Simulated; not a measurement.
Input of the run:

```
crystal:
  lattice:
    - [0.0, 3.3014889682, 3.3014889682]
    - [3.3014889682, 0.0, 3.3014889682]
    - [3.3014889682, 3.3014889682, 0.0]
  atoms:
    - { symbol: Se, position: [0.0, 0.0, 0.0] }
    - { symbol: Na, position: [0.25, 0.25, 0.25] }
    - { symbol: Na, position: [0.75, 0.75, 0.75] }
kpoints:
  mp_grid: { grid: [6, 6, 6] }
  band_path:
    path:
      - [0.0, 0.0, 0.0]
      - [0.5, 0.0, 0.5]
      - [0.625, 0.25, 0.625]
      - [0.375, 0.375, 0.75]
      - [0.5, 0.5, 0.5]
      - [0.5, 0.25, 0.75]
    npoints: 1
hamiltonian:
  xc: pbe
scf:
  occupations: { method: fermi_dirac, width: 0.02 }
  n_extra_bands: 4
output:
  forces: true
  stress: true
  eigenvalues: true
```

What will the density of states look like?

There is a gap; over the k points computed it is 2.33 eV (direct among those points). The upper group of valence states starts about 1.9 eV under the valence-band top (which lies at −1.2 eV on this axis), with a gap beneath it; it holds about 6 electrons a cell. Within the window shown, the tallest peak of the filled states lies 0.4 eV under the valence-band top, at about 5.4 states per eV and cell.

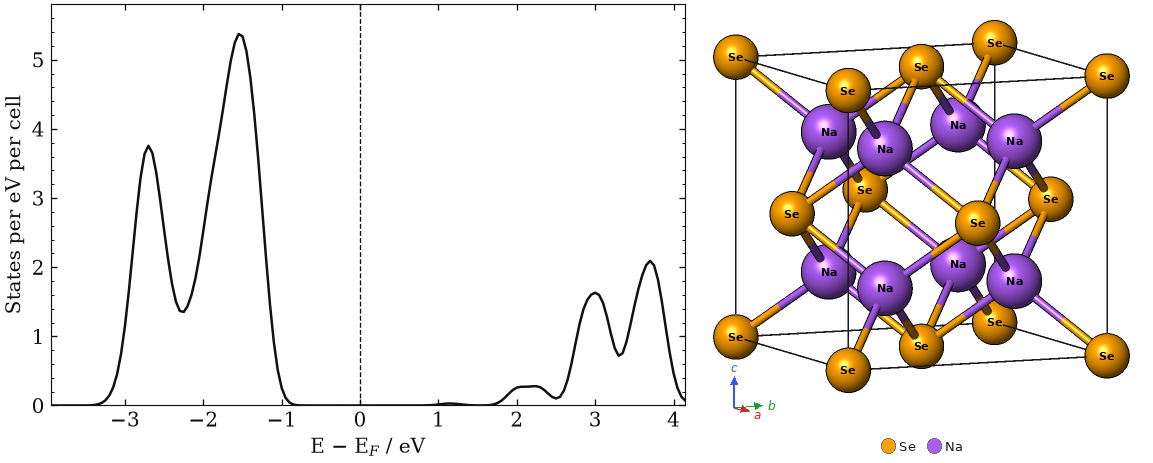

Density of states, beside the structure. Energies are counted from the Fermi level. The curve is built from the levels of the k mesh with Gaussians 0.3 eV wide, which also blur the band edges.

The PBE single point behind this (3 atoms in its input) took 0.72 s on 4 threads (processor not recorded). The program was a development build.
